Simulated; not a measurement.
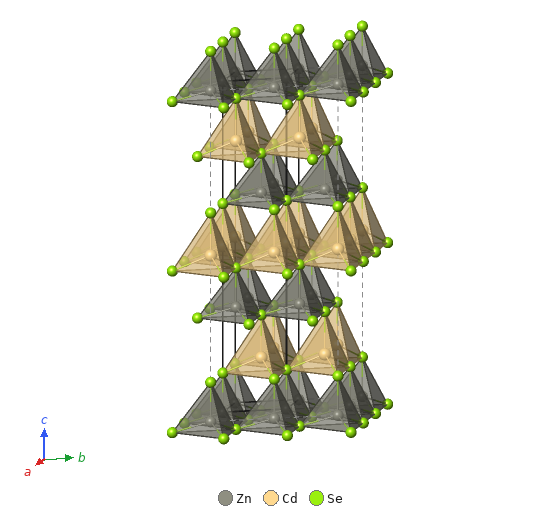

Polyhedra are drawn about Cd and Zn (bonds: Cd–Se below 3 Å and Se–Zn below 2.8 Å); other atoms are plain spheres.

ZnCdSe₂ (space group R3m, No. 160): the input geometry of an electronic-structure calculation (not necessarily at equilibrium); the starting structure was generated, so it need not be a known form of this composition.

Q: What figure surrounds each Cd or Zn atom, and what does it share with the other drawn polyhedra?

A: Cd: CdSe4 tetrahedron, sharing corners with twelve neighbours; Zn: ZnSe4 tetrahedron, sharing corners with twelve neighbours.

Q: How do these polyhedra hang together as a whole?

A: They form a three-dimensional framework of corner-sharing tetrahedra.

Timing: the PBE dynamics run behind this (4 atoms in its input) took 59 s of wall time on 4 threads of Arm Neoverse V1, with a peak memory of 0.52 GiB. The host was shared, and the program was a development build.
